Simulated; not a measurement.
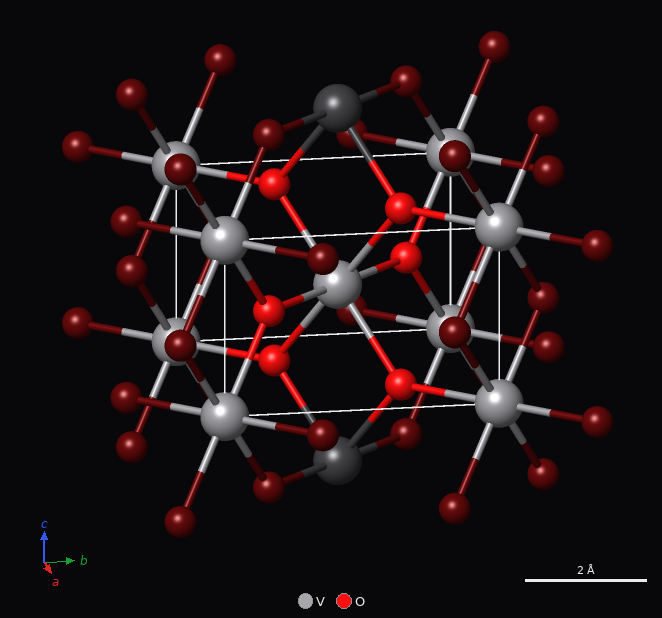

Ball-and-stick drawing of the structure, looking slightly off an axis. One simulation cell is framed, with atoms on its boundary repeated. Bonded atoms from the next cells complete the picture, in fainter colours.

```
CELL_PARAMETERS angstrom
4.61868 0.00000 0.00000
0.00000 4.61868 0.00000
0.00000 0.00000 3.03609
ATOMIC_POSITIONS crystal
V 0.00000 0.00000 0.00000
V 0.50000 0.50000 0.50000
O 0.30400 0.30400 0.00000
O 0.69600 0.69600 0.00000
O 0.80400 0.19600 0.50000
O 0.19600 0.80400 0.50000
```

Electronic-structure method: unnamed code, DFT, PAW plane waves, PBE. Parameters: plane-wave cutoff 420 eV, the zone sampled with 4×4×6 points, Fermi-Dirac smearing of 0.034 eV, collinear spins. The state is ferromagnetic. The pressure of the cell is -17 GPa.

Q: Predict the Bader charges.

A: V +2.11 e; O -1.05 e.

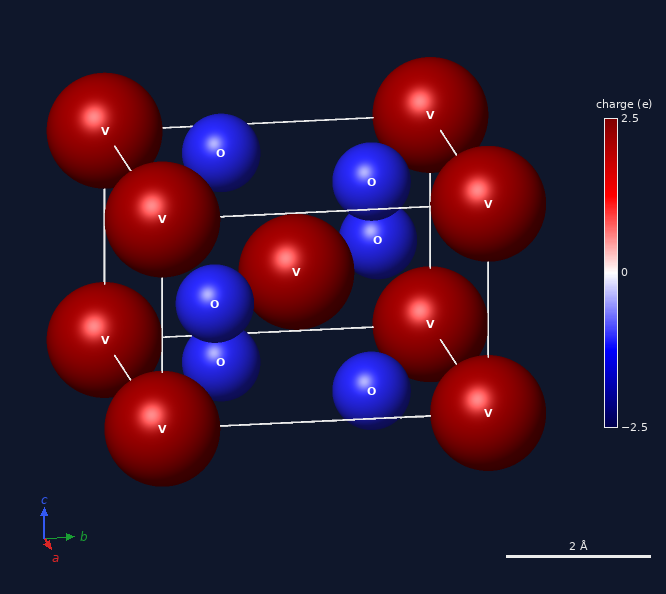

The atoms coloured by those charges.

The model is a generated cell, made by putting these elements into a known structure type (the compound may or may not exist in this form); its atoms and cell weren't optimised. A calculation with the program used it as input.

At this level of theory the cell isn't at rest (stretched, at -17 GPa), so its distances can differ from those at equilibrium, the more so the softer the solid, and its magnetic state may change on relaxation.

The run behind this (6 atoms in its input) took 44 s of wall time on one thread (processor not recorded). The program was a development build.
